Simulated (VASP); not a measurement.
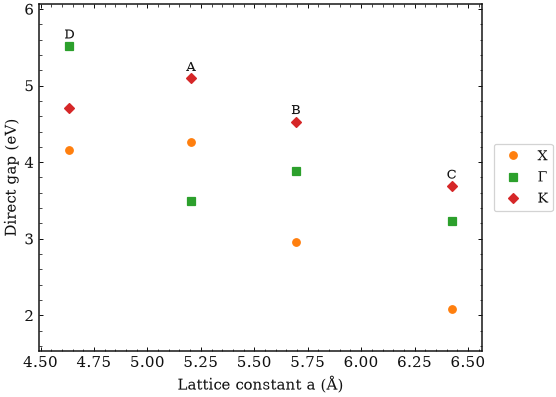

Direct gap at each named k point, for four rocksalt crystals against the lattice constant, each in a cell relaxed with r2SCAN. All by VASP with LDA, without spin-orbit coupling, no moments; potentials: VASP PAW recommended LDA set.

Which letter is which compound? They are CaS, BeS, BaS and MgS.

A is MgS; B is CaS; C is BaS; D is BeS.

How does the value at Γ change from Be to Ba?

BeS 5.52, MgS 3.49, CaS 3.88 and BaS 3.23 eV: it doesn't move in one direction down the group.

| compound | a (Å) | k mesh | X (eV) | Γ (eV) | K (eV) | smallest gap found (eV) |
| --- | --- | --- | --- | --- | --- | --- |
| BeS | 4.635 | 10×10×10 | 4.16 | 5.52 | 4.71 | 0.96 |
| MgS | 5.203 | 8×8×8 | 4.27 | 3.49 | 5.09 | 2.56 |
| CaS | 5.696 | 8×8×8 | 2.96 | 3.88 | 4.53 | 2.14 |
| BaS | 6.424 | 8×8×8 | 2.08 | 3.23 | 3.69 | 1.93 |

LDA, GGA and most meta-GGA functionals understate gaps. The usual form of BeS is zincblende. BaS: spin-orbit coupling is left out, which matters for Ba. In BeS, MgS, CaS and BaS the smallest gap is indirect or lies off these points.

Time and hardware: of two of the runs behind this (LDA single point; inputs of 2 atoms), the shorter took 11 s of wall time and the longer 12 s, on one MPI rank of Intel Xeon 6975P-C or Intel Xeon Platinum 8488C. Launch command: `mpirun -np 1 vasp_std`. The hosts were shared, so the times are rough.
